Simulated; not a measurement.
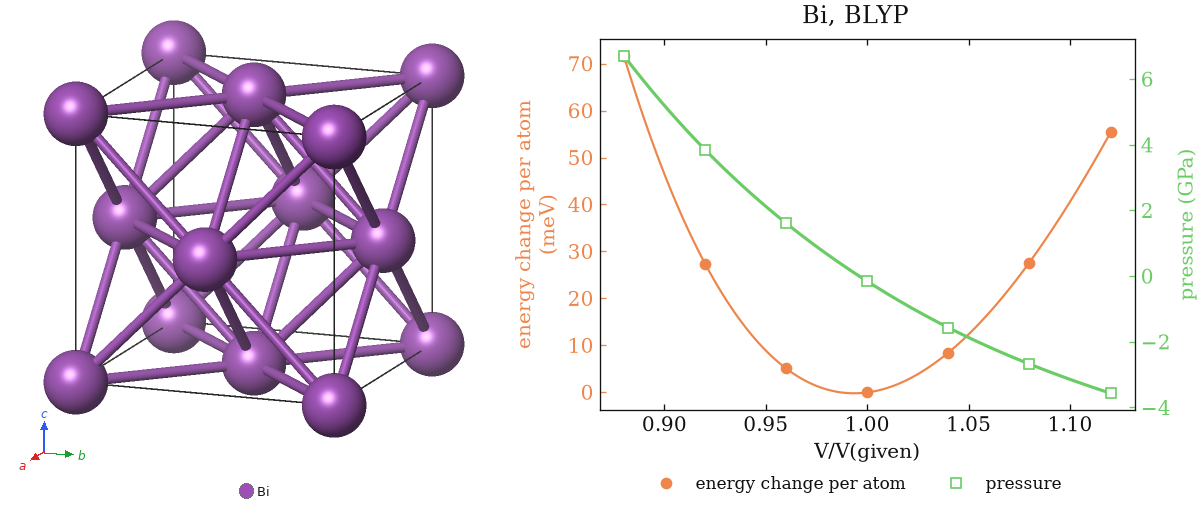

The figure shows the energy change per atom and pressure against V/V(given) for Bi, space group Fm-3m (No. 225). The conventional cell is drawn beside the plot.

Starting cell:
```cif
data_structure
_symmetry_space_group_name_H-M 'P 1'
_symmetry_Int_Tables_number 1
_cell_length_a 3.6577
_cell_length_b 3.6577
_cell_length_c 3.6577
_cell_angle_alpha 60.000
_cell_angle_beta 60.000
_cell_angle_gamma 60.000
_cell_volume 34.60
loop_
_atom_site_label
_atom_site_type_symbol
_atom_site_fract_x
_atom_site_fract_y
_atom_site_fract_z
_atom_site_occupancy
Bi1 Bi 0.00000 0.00000 0.00000 1
```

Computed with an electronic-structure code: plane-wave DFT, scalar-relativistic PAW made under PBE with cores redone for the functional, no dispersion; the given relaxed cell is scaled uniformly, energy at zero smearing counts from the unscaled cell, pressure at the given Fermi-Dirac smearing is positive in compression. Level: BLYP, no spin polarisation.

```tsv
setting	value
wave cutoff	420 eV
smearing width	0.1 eV
k mesh	12×12×12
```

V(given) is 34.60 Å³/atom.

### Give the fitted equation-of-state parameters.

A third-order Birch–Murnaghan fit gives V0 = 34.38 Å³/atom, B0 = 40.5 GPa and B′ = 4.9.

### Read off the course of the pressure.

It falls from 6.71 GPa at V/V(given) 0.88 to −3.57 GPa at 1.12, and changes sign near 1.00.

Time and hardware: 7 timed runs behind this (BLYP equation of state) took 0.77 to 1 s of wall time each (median 0.96 s), on 2 threads of Arm Neoverse V2. The hosts were shared, and the program was a development build.
